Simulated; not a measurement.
# Hg chain started as a zigzag: one chain at several levels of theory, part 2 of 3

How many channels does the Hg chain started as a zigzag carry, and how sure is the answer?

DFT PBE, plane waves, PAW; relaxation of a chain's period (the session's first sound run).

So far. Step 2 (The relaxed wire, level PBE, cutoff 420 eV): The cell's length comes to 3.627 Å with no moment. That is -18 % against the start, more than a small adjustment.

### Step 3. Bands of the perfect wire, level PBE, cutoff 420 eV

This step: DFT PBE, plane waves, PAW; channels and complex bands of a perfect chain.

At the relaxed period the Bloch states of the perfect chain are found at each energy: those that move forward count the open channels, and those that decay describe how a disturbance dies away inside the wire itself. An energy step of 0.035 eV is under the 0.039 eV that the program asks for its thermal average at 300 K.

The input, input.yaml:

```yaml
crystal:
  lattice:
    - [9.0, 0.0, 0.0]
    - [0.0, 7.5, 0.0]
    - [0.0, 0.0, 3.627245831]
  atoms:
    - { symbol: Hg, position: [0.331210011, 0.5, 0.0] }
    - { symbol: Hg, position: [0.668789989, 0.5, 0.5] }
kpoints:
  mp_grid: { grid: [1, 1, 23] }
  band_path: { path: ["Γ", Z], npoints: 60 }
scf:
  occupations: { method: fermi_dirac, width: 0.05 }
hamiltonian:
  xc: pbe
output:
  transmission:
    e_range: [-2, 2]
    de: 0.035
    kmesh: [1, 1]
    reduced_basis: true
    leads: [[0, 0]]
  dos: { projected: true, e_range: [-6, 4] }
  write_potential: true
  write_density: true
  volumetric_format: npy
  elf: true
```

Started as:

```bash
$ dft run input.yaml --threads 4 --pin off --max-ram 8192MiB --backend cpu --events-out ev --progress --plain --runs-dir out
```

Numbers of over 12 decimals in the logs are rounded to 6 here.

What it wrote:

```text
[...]
Crystal: 2 atoms, lattice volume = 244.839 Å³
Basis set: ecut = 420 eV, 4783 PW (Γ)
Bands: 24, of which v1, the nominal top of the filled ones, is band 20 counted from 1 (19 counted from 0)
Symmetry: 8 space group operations
[...]
k-points: 12 of 23
[...]
SCF iter   1: F=—  HF=-27626.659195 eV  |F-HF|=—  |Δ(HF+E_count)|=         —  Δρ=6.34e-4  dr2=1.87e-3  ethr=1.77e-3  ⟨swp⟩=6.2  Hψ=1244  notcnv=0
[...]
SCF iter   6: F=-27626.660131 eV  HF=-27626.660131 eV  |F-HF|=3.52e-8  |Δ(HF+E_count)|=   9.58e-9  Δρ=1.71e-6  dr2=6.76e-9  ethr=2.50e-10  ⟨swp⟩=3.8  Hψ=810  notcnv=0
SCF 1 converged in 6 iterations: F = -27626.660131 eV  dr2 = 6.76e-9
[...]
NSCF: frozen V_eff on 61 k-points
transmission: 5 of 30 steps passed
transmission: 10 of 30 steps passed
[...]
transmission: 30 of 30 steps passed
WARN: The output density's exchange-correlation potential varies sharply where the density is thin. Do not read a vacuum level from v_tot or v_xc, or from such a field of the output density. On a cell that repeats whose density bears no net charge and no dipole along the vacuum's axis use v_es (v_loc + v_h of the components); under efield.dipole_correction with no amplitude use v_es + v_field, which holds any externa [...]
Second SCF, for the conductance: iteration 1, dr2 8.352e-9 eV
Second SCF, for the conductance: iteration 2, dr2 1.201e-9 eV
transmission: 5 of 30 steps passed
transmission: 10 of 30 steps passed
[...]
transmission: 30 of 30 steps passed
SCF converged after 6 iterations
Free energy (F): -27626.660131 eV
[...]
Internal energy: -27626.660131 eV  (E = F + TS)
E sigma→0 (E₀):  -27626.660131 eV
Fermi energy:    -0.478014 eV
[...]
--- Band table (eV; the first three rows and the last of 12) ---
  k-point 0: bands = [... 16 lower, -6.1960, -6.0706, -4.8708, -3.1694, 1.0185, 1.3897, 2.9969, 3.3375]
  k-point 1: bands = [... 16 lower, -6.2005, -6.0762, -4.8512, -3.1526, 1.0455, 1.4151, 3.0198, 3.3577]
  k-point 2: bands = [... 16 lower, -6.2134, -6.0914, -4.7919, -3.1019, 1.1260, 1.4907, 3.0880, 3.4182]
  k-point 11: bands = [... 16 lower, -6.0823, -6.0690, -2.3995, -2.1186, 1.1696, 1.4206, 3.8682, 4.0610]
--- Transmission ---
  basis      : 595 plane waves across, 5 finite elements along
  points     : 1, standing for a mesh of 1 x 1
  filling    : by a second SCF (2 iterations) under fermi_dirac of width 0.025852 eV on a mesh of 1 x 1 x 42, whose Fermi level is -0.478123 eV
  energies   : 115 from -2.000000 to 1.990000 eV about the Fermi level, 0.035000 eV apart; the leads are filled to 0.000000 eV, and channels, transmission and decay are at -0.005000 eV
  crystal 0  : Hg2, at the sites [0, 0], period 3.6272 Å: whole cells are its period
    offset         : up to 0.0000 Å between an atom of the period and one for which it stands
    filled         : 0.0 meV over the level at which it is neutral
    channels       : 0.000000e0 a spin
    conductance    : 2.2990e-11 S/m² at 300 K; may be off by some 0.4 % by where its bands' edges are placed, 0.0 % from the distance to neutral
    slowest decay  : 0.1968 /Å at (0.0000, 0.0000)
```

The job ended after 75 s (4 threads of Arm Neoverse V2, shared host; peak memory 0.73 GiB).

Reading the cycles: dr2 is the Hartree energy of the density residual (eV), the measure of convergence; HF is the Harris–Foulkes estimate of the energy, which meets the free energy F at convergence.

Numbers from this step:

```
channels at the energy nearest the Fermi level, one spin        : 0
conductance of the lead as this run defines it                  : 2.00e-25 G₀
slowest decay in the lead at the energy nearest the Fermi level : 0.1968 Å⁻¹
band gap                                                        : 2.997 eV
```

The open channels of the lead, one spin by energy, zero at the Fermi level:

```csv
energy (eV),"open channels of the lead, one spin"
-2.000,2
-1.510,2
-0.985,0
-0.495,0
-0.005,0
0.485,0
1.010,0
1.500,1
```

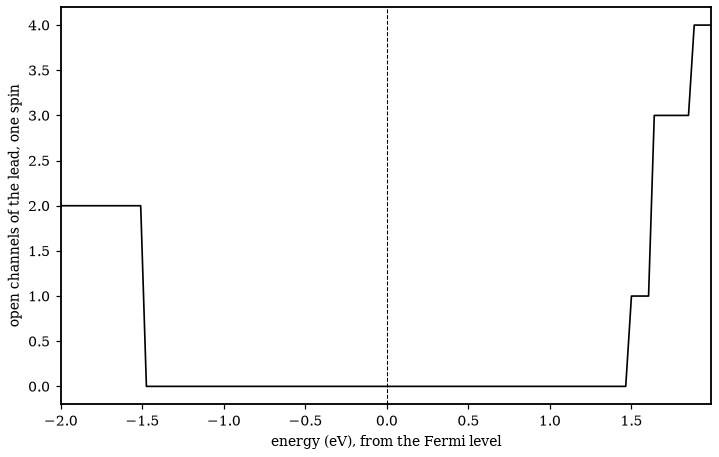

Open channels of the lead, one spin, plotted against energy.

The slowest values at each energy, most degenerate partners merged, listed up to 1.5 1/Å. Table of Im kz of the slowest decaying states by energy, zero at the Fermi level:

```csv
energy (eV),decay 1 (Å⁻¹),decay 2 (Å⁻¹),decay 3 (Å⁻¹),decay 4 (Å⁻¹)
-2.000,0.734,0.788,0.895,1.15
-1.510,0.701,0.759,0.881,1.14
-0.985,0.160,0.654,0.717,0.859
-0.495,0.192,0.600,0.668,0.832
-0.005,0.197,0.531,0.607,0.797
0.485,0.183,0.444,0.531,0.755
1.010,0.145,0.314,0.426,0.701
1.500,0.0663,0.283,0.640,0.800
```

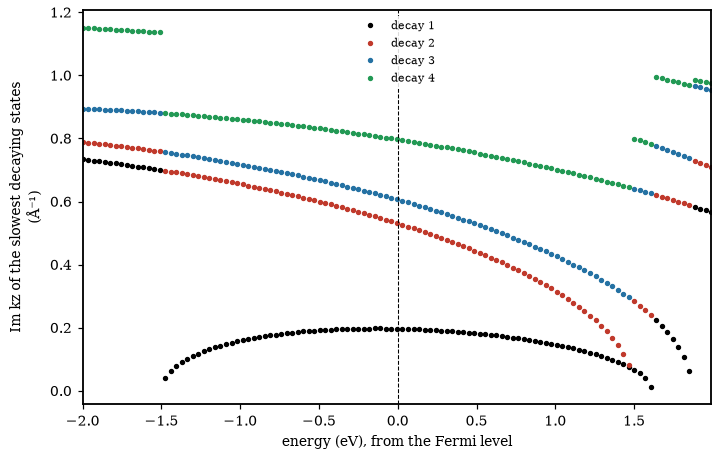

Im kz of the slowest decaying states against energy.

The electronic bands at the labelled points (eV, zero at the Fermi level):

```csv
point,band 17,band 18,band 19,band 20,band 21,band 22,band 23,band 24
Γ,-5.72,-5.59,-4.39,-2.69,1.50,1.87,3.47,3.82
Z,-5.60,-5.60,-1.77,-1.77,1.75,1.75,4.49,4.49
```

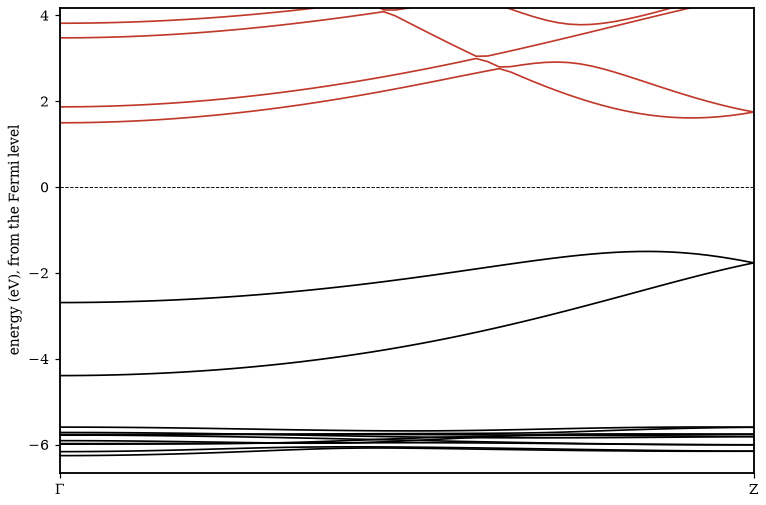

Electronic bands along the path; lines of filled and empty bands in two colours.

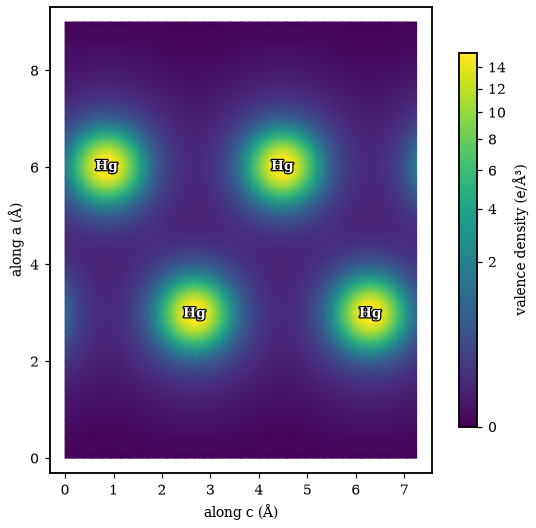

Valence density in the ca plane at fractional y = 0.500, with atoms of Hg within 0.2 Å of it. It is the smooth field of the valence electrons, not physical close to the nuclei. The map starts off the cell's origin, so that atoms lie inside it. The colour scale is stretched toward low values.

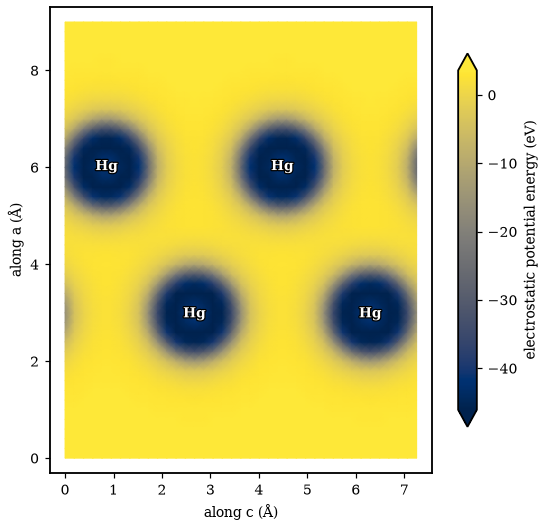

Electrostatic potential energy in the ca plane at fractional y = 0.500, with atoms of Hg within 0.2 Å of it. With pseudopotentials it is smooth inside the atoms' cores, unlike the true potential. The map starts off the cell's origin, so that atoms lie inside it.

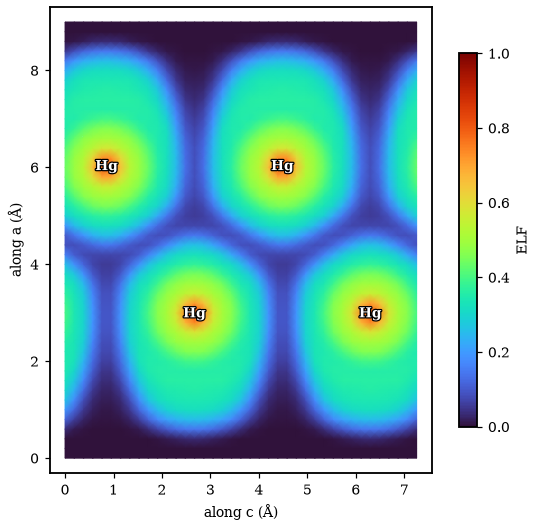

ELF in the ca plane at fractional y = 0.500, with atoms of Hg within 0.2 Å of it. It is the smooth field of the valence electrons, not physical close to the nuclei. The map starts off the cell's origin, so that atoms lie inside it.

By hand: a barrier of this wire, of length L, would pass T ∝ exp(−2κL) at this energy; with κ = 0.197 Å⁻¹ one decade takes ln 10 / (2κ) = 5.85 Å.

At the computed energy nearest the Fermi level there are 0 channels a spin, and the thermal average gives 2.0e-25 G₀; the gap is 3.00 eV.

### Step 4. Relaxing the period, cutoff 500 eV

This step: DFT r2SCAN, plane waves, PAW; relaxation of a chain's period.

The relaxation is repeated under another functional. r2SCAN also reads the kinetic-energy density; it often gives larger moments and wider gaps than PBE, at a higher cost. Against the first PBE run of this kind, the cutoff is 500 eV against 420.

The input, input.yaml:

```yaml
crystal:
  lattice:
    - [9.0, 0.0, 0.0]
    - [0.0, 7.5, 0.0]
    - [0.0, 0.0, 4.4288651258]
  atoms:
    - { symbol: Hg, position: [0.434586962, 0.5, 0.0], spin: 0.5 }
    - { symbol: Hg, position: [0.565413038, 0.5, 0.5], spin: 0.5 }
magnetization:
  spin_polarized: true
kpoints:
  mp_grid: { grid: [1, 1, 19] }
scf:
  occupations: { method: fermi_dirac, width: 0.05 }
hamiltonian:
  xc: r2scan
relax:
  cell: { fix: [a, b, alpha, beta, gamma] }
  max_steps: 60
```

What it wrote:

```text
[...]
Crystal: 2 atoms, lattice volume = 298.948 Å³
Basis set: ecut = 500 eV, 7563 PW (Γ), exchange–correlation on 288×240×144 points (64 copies of the dense FFT grid, shifted against one another)
Bands: 25, of which v1, the nominal top of the filled ones, is band 20 counted from 1 (19 counted from 0)
Symmetry: 8 space group operations
[...]
0.000000      -0.123319       0.000000
        0.000000       0.000000      -0.011231
  P = ⅓ Tr σ = 0.0382 GPa (0.382 kbar)
--- Relaxed structure (12 steps of the walk, 12 accepted, 1 SCFs on fresh bases) ---
[...]
cell:  # Å, volume = 228.6850 Å³
    - [9.0, 0.0, 0.0]
    - [0.0, 7.5, 0.0]
    - [0.0, 0.0, 3.387926]
  atoms:
    - { symbol: Hg, position: [0.338701, 0.5, 0.0] }
    - { symbol: Hg, position: [0.661299, 0.5, 0.5] }
[key lines of the parts left out:]
SCF converged after 8 iterations
Magnetization: 0.0000 μB (20.0000 up, 20.0000 down)
Free energy (F): -27655.011294 eV
Fermi energy:    -0.067619 eV
```

The job ended after 2.2 min (4 threads; peak memory 1.3 GiB).

The steps of the relaxation:

```csv
step,energy less that of the first step (eV),largest force component (eV/Å),pressure (GPa),volume (Å³)
1,0.0000,2.5460,2.51,298.95
2,-0.8107,0.9867,0.82,305.92
3,-1.0364,0.3967,0.28,300.69
4,-1.1091,0.1143,0.05,293.04
5,-1.1345,0.0305,-0.08,278.10
6,-1.1536,0.0368,-0.08,263.15
7,-1.1590,0.0641,-0.10,256.22
8,-1.1808,0.0484,-0.06,241.27
9,-1.1918,0.0073,0.07,226.74
10,-1.1916,0.0050,0.04,230.35
11,-1.1918,0.0107,0.04,228.76
12,-1.1919,0.0009,0.05,228.69
13*,-1.1898,0.0010,0.04,228.69
```

Relaxation steps marked * repeat the geometry before them on a plane-wave basis chosen anew for their cell, so energy and pressure can jump there.

The run keeps the 8 symmetry operations that it works with, so distortions that break them were not tested.

```csv
cell as run,before,after,change
c (Å),4.429,3.388,-23.5 %
```

The atoms that moved most (Å, along periodic axes as changes of fractional coordinates times the final cell, across vacuum about the mean position):

```csv
atom,dx,dy,dz,length
Hg1,-0.863,0.000,0.000,0.863
Hg2,0.863,0.000,0.000,0.863
```

The relaxed structure:

```xyz
2
Lattice="9.0000 0.0000 0.0000 0.0000 7.5000 0.0000 0.0000 0.0000 3.3879" Properties=species:S:1:pos:R:3
Hg    3.0483    3.7500    0.0000
Hg    5.9517    3.7500    1.6940
```

The cell's length comes to 3.388 Å, -6.6 % against the first run, with no moment. That is -24 % against the start, more than a small adjustment.

The cell shrank by 23.5 % in its periodic edges. From the first step to the last the energy fell by 1.190 eV, across changes of basis, and the largest move was 0.86 Å (Hg1 and 1 other atom alike).

### Step 5. The perfect wire, level r2SCAN, cutoff 500 eV

This step: DFT r2SCAN, plane waves, PAW; channels and complex bands of a perfect chain.

The channels are counted again under r2SCAN, at the period that it gave. Its window is narrower, to save time.

The input, input.yaml:

```yaml
crystal:
  lattice:
    - [9.0, 0.0, 0.0]
    - [0.0, 7.5, 0.0]
    - [0.0, 0.0, 3.3879261745]
  atoms:
    - { symbol: Hg, position: [0.338700719, 0.5, 0.0] }
    - { symbol: Hg, position: [0.661299281, 0.5, 0.5] }
kpoints:
  mp_grid: { grid: [1, 1, 24] }
  band_path: { path: ["Γ", Z], npoints: 60 }
scf:
  occupations: { method: fermi_dirac, width: 0.05 }
hamiltonian:
  xc: r2scan
output:
  transmission:
    e_range: [-0.7, 0.7]
    de: 0.035
    kmesh: [1, 1]
    reduced_basis: true
    leads: [[0, 0]]
  dos: { projected: true, e_range: [-6, 4] }
```

What it wrote:

```text
[...]
Crystal: 2 atoms, lattice volume = 228.685 Å³
Basis set: ecut = 500 eV, 5819 PW (Γ), exchange–correlation on 288×240×100 points (64 copies of the dense FFT grid, shifted against one another)
Bands: 24, of which v1, the nominal top of the filled ones, is band 20 counted from 1 (19 counted from 0)
Symmetry: 8 space group operations
[...]
k-points: 13 of 24
[...]
points     : 1, standing for a mesh of 1 x 1
[...]
crystal 0  : Hg2, at the sites [0, 0], period 3.3879 Å: whole cells are its period
[...]
channels       : 0.000000e0 a spin
    conductance    : none, crystal 0 has no channel at the energies, or these end too early or step too widely for 300 K: set another output.transmission.e_range or a lower de, or, where they end at an eighth of basis.ecutwfc, a higher one
    slowest decay  : 0.1581 /Å at (0.0000, 0.0000)
[key lines of the parts left out:]
SCF converged after 7 iterations
Free energy (F): -27655.011292 eV
Fermi energy:    -0.070894 eV
```

The job ended after 97 s (4 threads; peak memory 1.1 GiB).

At the computed energy nearest the Fermi level there are 0 channels a spin; the gap is 2.80 eV.

### Step 6. Relaxing the period

This step: DFT PBEsol, plane waves, PAW; relaxation of a chain's period.

The relaxation is repeated under another functional. PBEsol weakens PBE's gradient terms and usually lands between LDA and PBE.

The input, input.yaml:

```yaml
crystal:
  lattice:
    - [9.0, 0.0, 0.0]
    - [0.0, 7.5, 0.0]
    - [0.0, 0.0, 4.4288651258]
  atoms:
    - { symbol: Hg, position: [0.434586962, 0.5, 0.0], spin: 0.5 }
    - { symbol: Hg, position: [0.565413038, 0.5, 0.5], spin: 0.5 }
magnetization:
  spin_polarized: true
kpoints:
  mp_grid: { grid: [1, 1, 19] }
scf:
  occupations: { method: fermi_dirac, width: 0.05 }
hamiltonian:
  xc: pbesol
relax:
  cell: { fix: [a, b, alpha, beta, gamma] }
  max_steps: 60
```

What it wrote:

```text
[...]
Crystal: 2 atoms, lattice volume = 298.948 Å³
Basis set: ecut = 420 eV, 5869 PW (Γ), exchange–correlation on 128×108×60 points (8 copies of the dense FFT grid, shifted against one another)
Bands: 25, of which v1, the nominal top of the filled ones, is band 20 counted from 1 (19 counted from 0)
Symmetry: 8 space group operations
[...]
0.000000      -0.126735       0.000000
        0.000000       0.000000      -0.004959
  P = ⅓ Tr σ = 0.0582 GPa (0.582 kbar)
--- Relaxed structure (12 steps of the walk, 12 accepted, 1 SCFs on fresh bases) ---
[...]
cell:  # Å, volume = 214.9883 Å³
    - [9.0, 0.0, 0.0]
    - [0.0, 7.5, 0.0]
    - [0.0, 0.0, 3.185012]
  atoms:
    - { symbol: Hg, position: [0.342530, 0.5, 0.0] }
    - { symbol: Hg, position: [0.657470, 0.5, 0.5] }
[key lines of the parts left out:]
SCF converged after 6 iterations
Magnetization: 0.0000 μB (20.0000 up, 20.0000 down)
Free energy (F): -27335.233901 eV
Fermi energy:    0.289476 eV
```

Run time: 28 s. Hardware: 4 threads; peak memory 0.59 GiB.

Relaxation path:

```csv
step,energy less that of the first step (eV),largest force component (eV/Å),pressure (GPa),volume (Å³)
1,0.0000,2.3064,2.33,298.95
2,-0.7139,0.8033,0.70,306.45
3,-0.8630,0.3335,0.26,303.66
4,-0.9088,0.0937,0.05,299.08
5,-0.9229,0.0033,-0.04,287.29
6,-0.9343,0.0683,-0.11,272.46
7,-0.9501,0.0966,-0.15,257.90
8,-0.9709,0.1139,-0.18,243.36
9,-0.9948,0.1215,-0.17,228.42
10,-1.0127,0.1139,-0.05,213.90
11,-1.0309,0.0173,0.08,214.84
12,-1.0311,0.0040,0.06,214.99
13*,-1.0292,0.0039,0.06,214.99
```

Relaxation steps marked * repeat the geometry before them on a plane-wave basis chosen anew for their cell, so energy and pressure can jump there.

Forces are held to the 8 operations that the run works with; a distortion that breaks them can't arise in this run.

```csv
cell as run,before,after,change
c (Å),4.429,3.185,-28.1 %
```

The atoms that moved most (Å, along periodic axes as changes of fractional coordinates times the final cell, across vacuum about the mean position):

```csv
atom,dx,dy,dz,length
Hg1,-0.829,0.000,0.000,0.829
Hg2,0.829,0.000,0.000,0.829
```

Final coordinates:

```cif
data_structure
_symmetry_space_group_name_H-M 'P 1'
_symmetry_Int_Tables_number 1
_cell_length_a 9.0000
_cell_length_b 7.5000
_cell_length_c 3.1850
_cell_angle_alpha 90.000
_cell_angle_beta 90.000
_cell_angle_gamma 90.000
_cell_volume 214.99
loop_
_atom_site_label
_atom_site_type_symbol
_atom_site_fract_x
_atom_site_fract_y
_atom_site_fract_z
_atom_site_occupancy
Hg1 Hg 0.34253 0.50000 0.00000 1
Hg2 Hg 0.65747 0.50000 0.50000 1
```

The cell's length comes to 3.185 Å, -12.2 % against the first run, with no moment. That is -28 % against the start, more than a small adjustment.

### Step 7. The perfect wire, level PBEsol, cutoff 420 eV

This step: DFT PBEsol, plane waves, PAW; channels and complex bands of a perfect chain.

The channels are counted again under PBEsol, at the period that it gave.

The input, input.yaml:

```yaml
crystal:
  lattice:
    - [9.0, 0.0, 0.0]
    - [0.0, 7.5, 0.0]
    - [0.0, 0.0, 3.1850115395]
  atoms:
    - { symbol: Hg, position: [0.342529562, 0.5, 0.0] }
    - { symbol: Hg, position: [0.657470438, 0.5, 0.5] }
kpoints:
  mp_grid: { grid: [1, 1, 26] }
  band_path: { path: ["Γ", Z], npoints: 60 }
scf:
  occupations: { method: fermi_dirac, width: 0.05 }
hamiltonian:
  xc: pbesol
output:
  transmission:
    e_range: [-2, 2]
    de: 0.035
    kmesh: [1, 1]
    reduced_basis: true
    leads: [[0, 0]]
  dos: { projected: true, e_range: [-6, 4] }
```

What it wrote:

```text
[...]
Crystal: 2 atoms, lattice volume = 214.988 Å³
Basis set: ecut = 420 eV, 4229 PW (Γ)
Bands: 24, of which v1, the nominal top of the filled ones, is band 20 counted from 1 (19 counted from 0)
Symmetry: 8 space group operations
[...]
k-points: 14 of 26
[...]
k-point 13: bands = [... 16 lower, -5.4652, -5.4652, -1.0311, -1.0311, 1.6612, 1.6612, 5.1022, 5.1022]
--- Transmission ---
  basis      : 595 plane waves across, 4 finite elements along
  points     : 1, standing for a mesh of 1 x 1
[...]
crystal 0  : Hg2, at the sites [0, 0], period 3.1850 Å: whole cells are its period
[...]
filled         : 0.0 meV under the level at which it is neutral
    channels       : 0.000000e0 a spin
[...]
slowest decay  : 0.1007 /Å at (0.0000, 0.0000)
[key lines of the parts left out:]
SCF converged after 6 iterations
Free energy (F): -27335.233769 eV
Fermi energy:    0.301210 eV
```

Elapsed: 67 s, on 4 threads; peak memory 0.68 GiB.

The open channels of the lead, one spin by energy, zero at the Fermi level:

```csv
energy (eV),"open channels of the lead, one spin"
-2.0000,2
-1.7550,2
-1.5100,2
-1.2650,2
-0.9850,2
-0.7400,0
-0.4950,0
-0.2500,0
-0.0050,0
0.2400,0
0.4850,0
0.7650,0
1.0100,1
1.2550,4
1.5000,4
1.7450,4
```

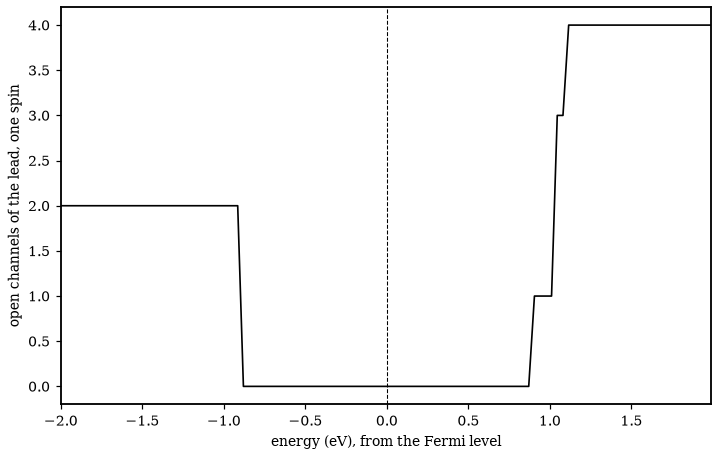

Open channels of the lead, one spin, plotted against energy.

At the computed energy nearest the Fermi level there are 0 channels a spin, and the thermal average gives 3.7e-15 G₀; the gap is 1.78 eV.

[end of part 2 of 3]

[Logs are printed without paths, hosts, clocks, repeated set-up lines and the standing remarks that a program may print on its own settings, such as how far it seeks lower states.]

[Hosts, paths, dates, database ids (printed as entryN), source tags and the programs' standing remarks are cut or masked in the printed files.]
